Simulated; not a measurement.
## Geometry relaxation, with input and output: GaAs (part 2 of 2)

GaAs (F-43m, 2 atoms in the cell); DFT, PBEsol, PAW with the program's default frozen-core files, scalar-relativistic, no spin polarisation; cutoff 420 eV, 11×11×11 k-mesh, Fermi–Dirac smearing of 0.08 eV. The structure was built on a prototype by a generator; it need not be a known phase. It belongs to a series of runs on one base structure; here: cell relaxed at zero pressure.

```
basis re-selected at this cell: Δ(F+E_penalty+E_count) = +5.720e-4 eV, ΔP = -0.002 GPa vs the last step (what re-selecting the basis moved, of the pressure what is left beyond the Pulay correction that the steps carried, after the strain that the cell walked since its last selection, with what the two solves' SCF thresholds leave and, on support functions, any second-order correction that the steps lacked; it is no measure of the basis error at this ecutwfc). The dense FFT grid was sized anew with the basis: this SCF ran on 27×27×27 points, the steps before it on 30×30×30, so part of this shift can come from that change (see relax.cell in the input reference). This SCF's stress stands 3.59e-3 GPa from its target on what of the cell is left free (relax.cell.stress_tol is 5.00e-2 GPa) and its largest allowed force component is 2.26e-17 eV/Å (relax.f_tol is 5.00e-3 eV/Å): within both
SCF converged after 6 iterations
Free energy (F): -8556.859623 eV
Harris-Foulkes:  -8556.859623 eV  (|F-HF|=3.64e-12)
Internal energy: -8556.859422 eV  (E = F + TS)
E sigma→0 (E₀):  -8556.859523 eV
Entropy (-TS):   -0.000201 eV (-0.101 meV/atom)
Fermi energy:    8.309830 eV
--- Per-component energies (eV) ---
  E_band       = -317.248785
  E_kinetic    = 219.336513
  E_local      = -3923.289659  (includes V_loc(G=0)·N_el)
  E_nonlocal   = -242.312192
  E_hartree    = 1973.474483
  E_xc         = -147.223270
  E_vxc        = -137.404294  (∫ρ·V_xc dr)
  E_paw        = -3742.711075  (= ΣΔE_a)
  E_vpaw       = -180.527957  (= ΣTr[D̂ρ^β])
  E_aug_tail   = -0.000136  (compensation charges beyond the density's cutoff)
  E_ewald      = -2695.963493
  E_core_change = 1.829407  (= ΣΔE_core)
  E_smearing   = -0.000201  (= −TS)
  E_closure    = 0.000000  (closes the sum)
  Σ components = -8556.859623   (vs F -8556.859623, Δ=0.00e0)
--- Forces (eV/Å), atoms counted from 1 ---
  atom   1  Ga     0.00000000     0.00000000    -0.00000000
  atom   2  As     0.00000000    -0.00000000     0.00000000
  max |Σ_I F_I| component: 4.74e-17 eV/Å
--- Stress (GPa, compression-positive) ---
       -0.003589      -0.000000      -0.000000
       -0.000000      -0.003589       0.000000
       -0.000000       0.000000      -0.003589
  P = ⅓ Tr σ = -0.0036 GPa (-0.036 kbar)
--- Band table (eV; the first three rows and the last of 56) ---
  k-point 0: bands = ["-27.1593", "-27.1593", "-27.1593", "-27.1494", "-27.1494", "-6.7693", "-6.7693", "-6.7693", "-6.6906", "-6.6906", "-4.7228", "8.0074", "8.0074", "8.0074", "8.4268", "11.7079", "11.7079", "11.7079"]
  k-point 1: bands = ["-27.1593", "-27.1592", "-27.1592", "-27.1494", "-27.1494", "-6.7769", "-6.7673", "-6.7673", "-6.6908", "-6.6908", "-4.6256", "6.6300", "7.8738", "7.8738", "9.3567", "11.8865", "11.9062", "11.9062"]
  k-point 2: bands = ["-27.1592", "-27.1590", "-27.1590", "-27.1494", "-27.1494", "-6.7959", "-6.7624", "-6.7624", "-6.6909", "-6.6909", "-4.3440", "5.0037", "7.5716", "7.5716", "9.5542", "12.3240", "12.3240", "12.8209"]
  k-point 55: bands = ["-27.1591", "-27.1586", "-27.1576", "-27.1496", "-27.1488", "-6.8686", "-6.7381", "-6.7258", "-6.7014", "-6.6869", "-2.2045", "1.3981", "4.2830", "4.9474", "11.7966", "12.9601", "13.6435", "14.3004"]
--- Relaxed structure (4 steps of the walk, 4 accepted, 1 SCFs on fresh bases) ---
  F+E_penalty+E_count = -8556.85962341 eV   max|allowed force component| = 2.255e-17 eV/Å   (the final SCF, on the basis selected at the relaxed cell)
  cell:  # Å, volume = 45.3183 Å³
    - [-2.745131682722499e-33, 2.8297484975539744, 2.8297484975539744]
    - [2.8297484975539744, 2.834300693298172e-33, 2.8297484975539744]
    - [2.8297484975539744, 2.8297484975539744, 4.815126571086332e-33]
  atoms:
    - { symbol: Ga, position: [-9.471364144770772e-34, 1.0551431985841122e-33, 7.615862981906323e-34] }
    - { symbol: As, position: [0.25, 0.25, 0.25] }
```

### File rho_z.tsv
```
# z_ang	rho[e/angstrom^3]
# format = dft-planar-average/11
# lattice	-0.000000000	2.829748498	2.829748498
# lattice	2.829748498	0.000000000	2.829748498
# lattice	2.829748498	2.829748498	0.000000000
# sites	2
# site	31	0.000000000	-0.000000000	0.000000000
# site	33	1.414874249	1.414874249	1.414874249
0.000000	1.403291e0
0.148217	1.296599e0
0.296435	1.038476e0
0.444652	8.838672e-1
0.592869	9.412457e-1
0.741087	1.140014e0
0.889304	1.321367e0
1.037522	1.340822e0
1.185739	1.159960e0
1.333956	8.615608e-1
1.482174	5.703291e-1
1.630391	3.618106e-1
1.778608	2.407331e-1
1.926826	1.774464e-1
2.075043	1.429816e-1
2.223260	1.215140e-1
2.371478	1.075059e-1
2.519695	9.955618e-2
2.667912	9.781964e-2
2.816130	1.028040e-1
2.964347	1.164958e-1
3.112565	1.429559e-1
3.260782	1.920572e-1
3.408999	2.918109e-1
3.557217	4.934464e-1
3.705434	8.290100e-1
3.853651	1.206527e0
```

### File v_z.tsv
```
# z_ang	v_es[eV]	v_tot[eV]
# format = dft-planar-average/11
# xc	pbesol
# density_cutoff_ev	1680
# datasets	Ga=:simpson_from_first_knot:soft:shift=-1252651	As=:simpson_from_first_knot:soft:shift=-1129921
# lattice	-0.000000000	2.829748498	2.829748498
# lattice	2.829748498	0.000000000	2.829748498
# lattice	2.829748498	2.829748498	0.000000000
# sites	2
# site	31	0.000000000	-0.000000000	0.000000000
# site	33	1.414874249	1.414874249	1.414874249
0.000000	2.386145e0	-8.743673e0
0.148217	1.617266e0	-9.839571e0
0.296435	1.315205e0	-1.036353e1
0.444652	1.576189e0	-1.021317e1
0.592869	2.313999e0	-9.458696e0
0.741087	3.349215e0	-8.282745e0
0.889304	4.465800e0	-6.929657e0
1.037522	5.426282e0	-5.655851e0
1.185739	6.030679e0	-4.661725e0
1.333956	6.282782e0	-3.950921e0
1.482174	6.423552e0	-3.294770e0
1.630391	6.709025e0	-2.459201e0
1.778608	7.301581e0	-1.328640e0
1.926826	8.209653e0	6.620888e-2
2.075043	9.228722e0	1.500918e0
2.223260	1.004305e1	2.637532e0
2.371478	1.046773e1	3.277780e0
2.519695	1.055516e1	3.471898e0
2.667912	1.037999e1	3.298507e0
2.816130	9.911950e0	2.735770e0
2.964347	9.105432e0	1.716482e0
3.112565	8.065706e0	3.027471e-1
3.260782	6.988615e0	-1.308066e0
3.408999	5.994296e0	-2.932583e0
3.557217	5.105780e0	-4.464606e0
3.705434	4.268121e0	-5.901156e0
3.853651	3.354566e0	-7.341682e0
```

### Trajectory as extended XYZ (Å, eV, eV/Å), 5 frames, from step=1 to step=5
```
2
Lattice="0.0000 2.8976 2.8976 2.8976 0.0000 2.8976 2.8976 2.8976 0.0000" Properties=species:S:1:pos:R:3:forces:R:3 step=1 energy=-8556.81339 pressure_GPa=-4.15
Ga    0.0000    0.0000    0.0000    0.0000   0.0000   0.0000
As    1.4488    1.4488    1.4488    0.0000   0.0000   0.0000
2
Lattice="0.0000 2.8376 2.8376 2.8376 0.0000 2.8376 2.8376 2.8376 0.0000" Properties=species:S:1:pos:R:3:forces:R:3 step=2 energy=-8556.85945 pressure_GPa=-0.56
Ga    0.0000    0.0000    0.0000    0.0000   0.0000   0.0000
As    1.4188    1.4188    1.4188    0.0000   0.0000   0.0000
2
Lattice="0.0000 2.8286 2.8286 2.8286 0.0000 2.8286 2.8286 2.8286 0.0000" Properties=species:S:1:pos:R:3:forces:R:3 step=3 energy=-8556.86019 pressure_GPa=0.08
Ga    0.0000    0.0000    0.0000    0.0000   0.0000   0.0000
As    1.4143    1.4143    1.4143    0.0000   0.0000   0.0000
2
Lattice="0.0000 2.8297 2.8297 2.8297 0.0000 2.8297 2.8297 2.8297 0.0000" Properties=species:S:1:pos:R:3:forces:R:3 step=4 energy=-8556.86019 pressure_GPa=-0.00
Ga    0.0000    0.0000    0.0000    0.0000   0.0000   0.0000
As    1.4149    1.4149    1.4149    0.0000   0.0000   0.0000
2
Lattice="0.0000 2.8297 2.8297 2.8297 0.0000 2.8297 2.8297 2.8297 0.0000" Properties=species:S:1:pos:R:3:forces:R:3 step=5 energy=-8556.85962 pressure_GPa=-0.00
Ga    0.0000    0.0000    0.0000    0.0000   0.0000   0.0000
As    1.4149    1.4149    1.4149    0.0000   0.0000   0.0000
```

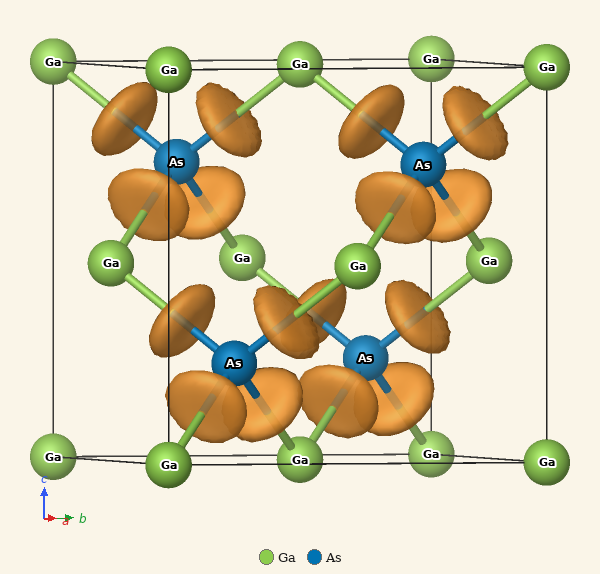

Figure 1. Isosurface of the ELF at 0.7 (orange), seen at an oblique angle. Only the valence region is drawn (cores and ρ < 0.01 e/Å³ removed). Sticks mark near contacts. The outline is the cell set on symmetry axes. Values along some short contacts: Ga–As (2.45 Å): the ELF peaks at about 0.80 between the atoms, as expected for localised, shared-pair bonding. The plotted fields are those of the smooth pseudo-waves, so they aren't physical inside the PAW spheres.

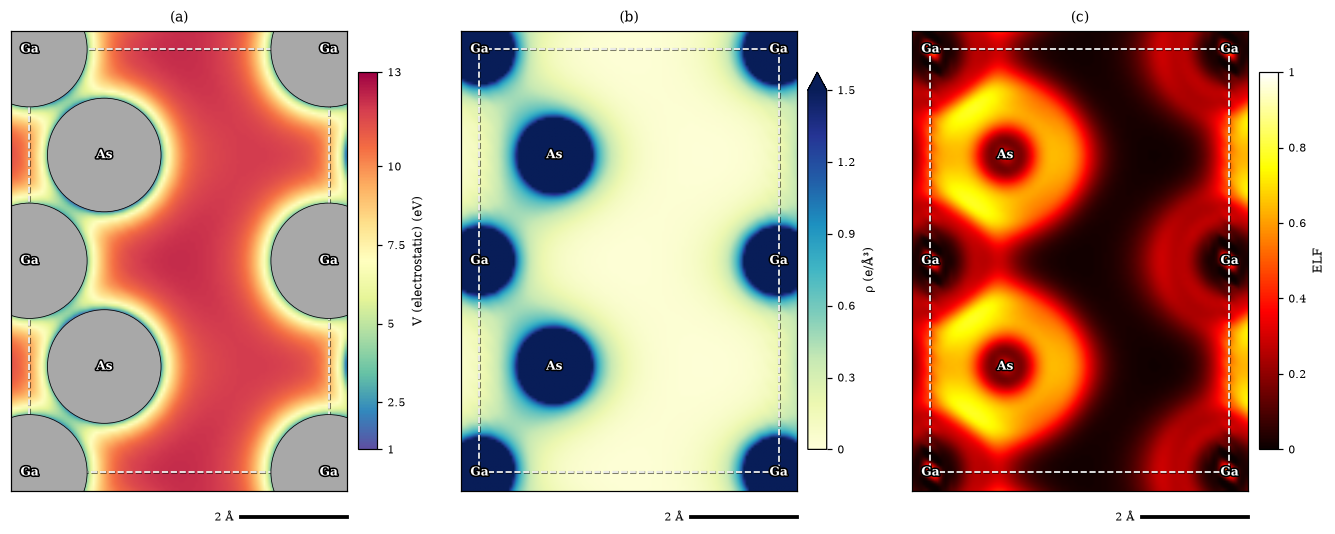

Figure 2. (a) electrostatic potential (local pseudopotential plus Hartree) felt by an electron; (b) valence electron density; (c) electron localisation function on the (011) plane of the conventional cell. Grey discs, where drawn, cover atomic cores. Away from the nuclei the density in this plane falls to 0.02 e/Å³ at its lowest. The strong features right at Ga lie inside the PAW spheres (semicore, d or f shells) and say nothing about bonding. Outside the cores the potential energy rises away from the atoms and is highest about 2.4 Å from the nearest atoms; outside the discs it spans about 11 eV, and its zero is arbitrary.

This output came from the following input.

### The input
```yaml
crystal:
  lattice:
    - [0.0, 2.897629242, 2.897629242]
    - [2.897629242, 0.0, 2.897629242]
    - [2.897629242, 2.897629242, 0.0]
  atoms:
    - { symbol: Ga, position: [0.0, 0.0, 0.0] }
    - { symbol: As, position: [0.25, 0.25, 0.25] }
kpoints:
  mp_grid: { grid: [11, 11, 11] }
scf:
  occupations: { method: fermi_dirac, width: 0.08 }
hamiltonian:
  xc: pbesol
  pseudopotentials: { kind: paw }
output:
  forces: true
  stress: true
  write_density: true
  write_potential: true
  elf: true
  volumetric_format: npy
relax:
  f_tol: 0.005
  max_steps: 40
  cell: {}
```

Launched with:
```bash
dft run input.yaml --threads 1 --pin off --max-ram 2048MiB --backend cpu --events-out ev --progress --plain --runs-dir out
```

### Summary

```tsv
quantity	value
outcome	converged
space group (tolerance 0.01 Å)	F-43m (216)
electrons treated	28
free energy	−8556.8596 eV
Fermi energy	8.310 eV
pressure	0.00 GPa
final volume	45.32 Å³
largest force (length of the vector) at the end	under 0.001 eV/Å
final cell	a = 4.002 Å, b = 4.002 Å, c = 4.002 Å, α = 60.00°, β = 60.00°, γ = 60.00°
hardware	1 thread of Intel Xeon @ 2.50GHz (Skylake/Cascade Lake), 189 GiB of memory available, shared host
wall time	61 s
peak memory	0.42 GiB
```
